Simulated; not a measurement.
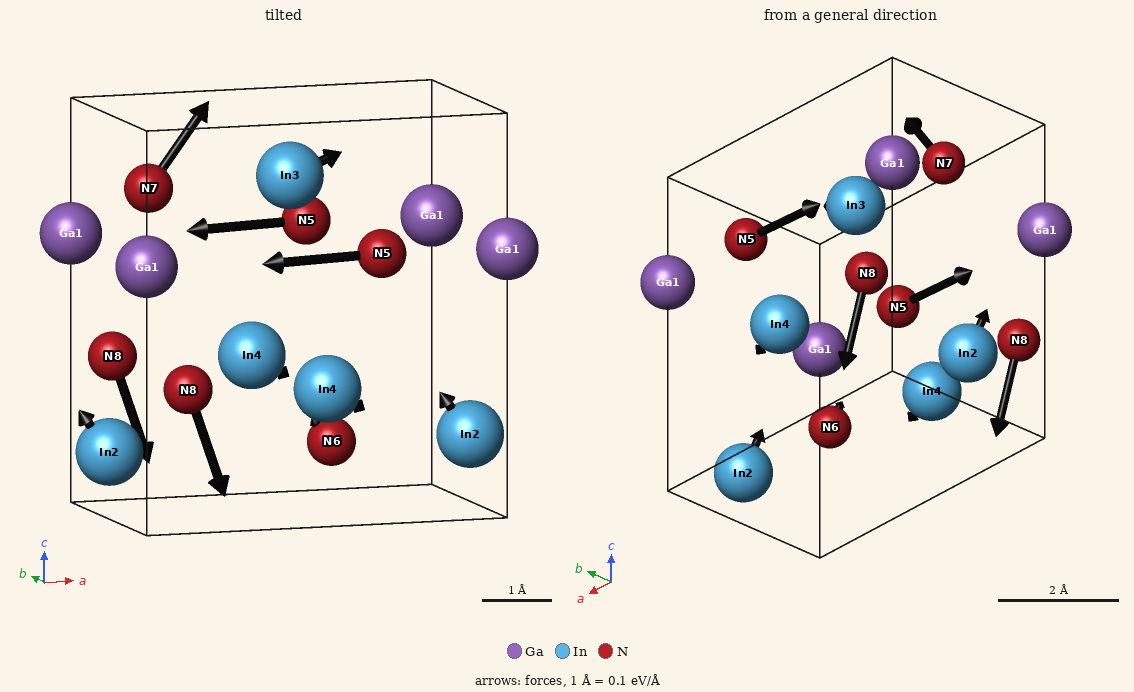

Drawn in the spheres-only manner and seen slightly off an axis and from a general direction. Thin lines show the simulation cell, with boundary atoms drawn in all their periodic places. The arrows are the computed forces on the atoms.

System: In₃GaN₄. Electronic-structure method: DFT, HSE06, plane waves, PAW. Parameters: plane waves up to 420 eV, a 4×4×4 mesh of k-points, Fermi-Dirac smearing of 0.02 eV, no spin polarisation.

> Judging by the arrows, is the geometry relaxed?

No. The atoms still feel forces of up to about 0.15 eV/Å, above a usual threshold of 0.01 to 0.03 eV/Å.

The structure comes from a structure type filled with these elements by a generator (whether the compound takes this form wasn't checked). Earlier steps of the study, as a rule a relaxation of our own, may have changed the cell and positions, so they can lie some per cent off the listed ones. It went into a calculation with the program.

The HSE06 single point behind this (8 atoms in its input) needed 2.5 min of wall time on 4 threads of Arm Neoverse V2, with a peak memory of 3.2 GiB. The host was shared with other jobs. The program was a development build.
